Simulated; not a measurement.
**ZnCu₂GeS₄: density, localisation and related maps**

The calculation's input:

```
crystal:
  lattice:
    - [-2.6799784971, 2.6799784971, 5.3246459212]
    - [2.6799784971, -2.6799784971, 5.3246459212]
    - [2.6799784971, 2.6799784971, -5.3246459212]
  atoms:
    - { symbol: Zn, position: [0.75, 0.25, 0.5] }
    - { symbol: Cu, position: [0.5, 0.5, 0.0] }
    - { symbol: Cu, position: [0.25, 0.75, 0.5] }
    - { symbol: Ge, position: [0.0, 0.0, 0.0] }
    - { symbol: S, position: [0.1287375957, 0.1198958404, 0.4951468839] }
    - { symbol: S, position: [0.6247489565, 0.6335907118, 0.5048531161] }
    - { symbol: S, position: [0.8801041596, 0.3752510435, 1.0088417552] }
    - { symbol: S, position: [0.3664092882, 0.8712624043, -0.0088417552] }
basis:
  ecutwfc: 420
kpoints:
  mp_grid: { grid: [10, 10, 10] }
hamiltonian:
  xc: pbe
scf:
  occupations: { method: fixed }
output:
  forces: true
  stress: true
  eigenvalues: true
  write_density: true
  write_potential: true
  elf: true
  volumetric_format: npy
relax:
  adjacent_minimum: "off"
  f_tol: 0.001
  max_steps: 60
  cell: { stress_tol: 0.01 }
```

Run with:

```sh
dft run input.yaml --threads 4 --pin off --max-ram 10240MiB --backend cpu --events-out ev --progress --plain --runs-dir out
```

Below, planes, directions and counts refer to the conventional cell (a = 5.36 Å, b = 5.36 Å, c = 10.65 Å, α = 90.00°, β = 90.00°, γ = 90.00°).

The fields are those of the relaxed geometry.

Space group I-4; a generated structure, not necessarily the stable one; computed without spin polarisation.

Method: DFT PBE, scalar-relativistic, plane waves, PAW.

In a PAW calculation such maps are meaningful between the atoms, not at the nuclei.

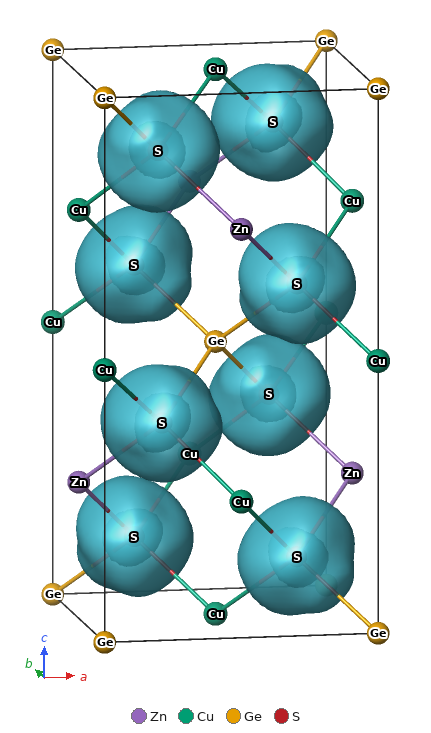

Figure 1. Isosurface of the electron localisation function at 0.7 (cyan), seen slightly off an axis. Only the valence region is drawn (cores and ρ < 0.01 e/Å³ removed). Sticks mark near contacts.

> Where are the electrons localised?

The ELF exceeds this value in eight regions on S in which the atom's valence shell and bonds are merged, counted in one cell of 16 atoms. Any copies at cell faces, edges or corners count once.


Ge–S (2.29 Å): the ELF peaks at about 0.85 in the valence shell of S, 0.9 Å from its nucleus, and is about 0.75 at the midpoint. Cu–S (2.30 Å): the ELF peaks at about 0.90 in the valence shell of S, 0.8 Å from its nucleus, and is about 0.45 at the midpoint.

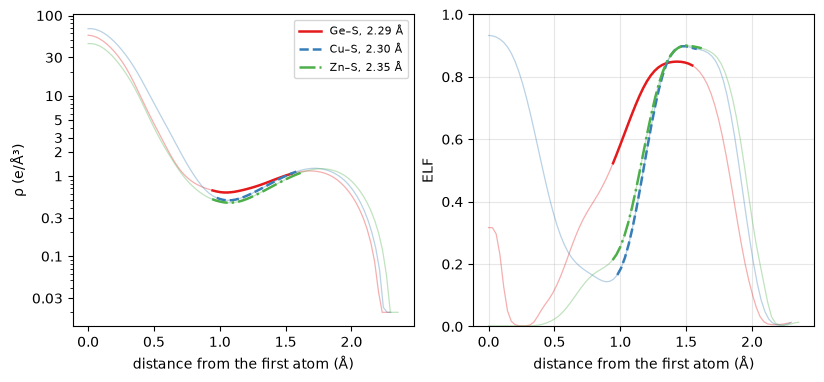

Figure 2. Valence electron density and ELF along straight lines between neighbouring atoms. Thin, pale parts lie inside the atomic spheres.

> Compare the contacts.

Ge–S (2.29 Å): the density is about 0.65 e/Å³ at the midpoint; the ELF peaks at about 0.85 in the valence shell of S, 0.9 Å from its nucleus, and is about 0.75 at the midpoint.
Cu–S (2.30 Å): the density is about 0.52 e/Å³ at the midpoint; the ELF peaks at about 0.90 in the valence shell of S, 0.8 Å from its nucleus, and is about 0.45 at the midpoint.
Zn–S (2.35 Å): ρ is about 0.5 e/Å³ halfway; the ELF peaks at about 0.90 in the valence shell of S, 0.9 Å from its nucleus, and is about 0.55 at the midpoint.

> Does the calculation make it a metal, or give it a gap?

It is gapped, with a Kohn–Sham gap of 0.47 eV at the computed k-points, an upper bound to the gap of this method.

Cost: a run of the PBE cell relaxation behind this (8 atoms in its input) took 2.2 min (wall time) on 4 threads of AMD EPYC (Zen 3), with a peak memory of 1.2 GiB. The host was shared, and the program was a development build.
